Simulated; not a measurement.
System: MnAs, space group Fm-3m (No. 225) (cell built by us, not taken from a database).

Starting cell:
```cif
data_structure
_symmetry_space_group_name_H-M 'P 1'
_symmetry_Int_Tables_number 1
_cell_length_a 3.6529
_cell_length_b 3.6529
_cell_length_c 3.6529
_cell_angle_alpha 60.000
_cell_angle_beta 60.000
_cell_angle_gamma 60.000
_cell_volume 34.47
loop_
_atom_site_label
_atom_site_type_symbol
_atom_site_fract_x
_atom_site_fract_y
_atom_site_fract_z
_atom_site_occupancy
Mn1 Mn 0.00000 0.00000 0.00000 1
As1 As 0.50000 0.50000 0.50000 1
```

One of the inputs:
```
crystal:
  lattice:
    - [0.0, 2.5829914404, 2.5829914404]
    - [2.5829914404, 0.0, 2.5829914404]
    - [2.5829914404, 2.5829914404, 0.0]
  atoms:
    - { symbol: Mn, position: [0.0, 0.0, 0.0], spin: 4.0 }
    - { symbol: As, position: [0.5, 0.5, 0.5] }
magnetization:
  spin_polarized: true
kpoints:
  mp_grid: { grid: [12, 12, 12] }
  band_path:
    path:
      - [0.0, 0.0, 0.0]
      - [0.5, 0.0, 0.5]
      - [0.625, 0.25, 0.625]
      - [0.375, 0.375, 0.75]
      - [0.0, 0.0, 0.0]
      - [0.5, 0.5, 0.5]
      - [0.5, 0.25, 0.75]
      - [0.5, 0.0, 0.5]
    npoints: 14
scf:
  occupations: { method: fermi_dirac, width: 0.08 }
hamiltonian:
  xc: pbe
  pseudopotentials: { kind: paw }
output:
  forces: true
  stress: true
  eigenvalues: true
  efg: { contact_densities: true }
  populations: true
  bader: true
  dos: { projected: true, de: 0.2, e_range: [-14, 8] }
  write_density: true
  write_potential: true
  elf: true
  volumetric_format: npy
```

Command:
```bash
dft run input.yaml --threads 1 --pin off --max-ram 3072MiB --backend cpu --events-out ev --progress --plain --runs-dir out
```

Calculation: periodic Kohn-Sham DFT of a crystal at fixed atoms, scaled to the stated factor times the given cell; pressure positive in compression. Level: PBE, collinear spin. The state reached is ferromagnetic.

method frozen-core PAW; relativity scalar; k mesh 12×12×12; occupations Fermi–Dirac; smearing width 0.08 eV; wave cutoff 420 eV; PAW set soft_2.

V(given) is 17.23 Å³/atom.

Predict the pressure against V/V(given). The V/V(given) takes the values 0.950, 0.975, 1.000, 1.025, 1.050.

The pressure falls from 4.166 GPa at V/V(given) 0.950 to −3.341 GPa at 1.050, and changes sign near 1.000. The volume at zero pressure from a fit of the pressures is 17.2 Å³/atom. The bulk modulus from that fit is 74.7 GPa.

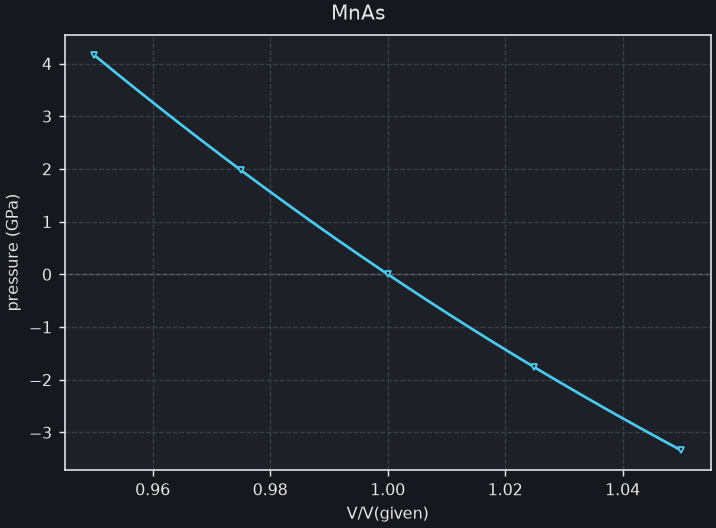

Caveats: the moment on Mn can depend on the start.

Cost: 5 timed runs behind this (inputs of 2 atoms) needed 8.7 to 20 s of wall time each (median 9.4 s), on one thread (processor not recorded). The program was a development build.
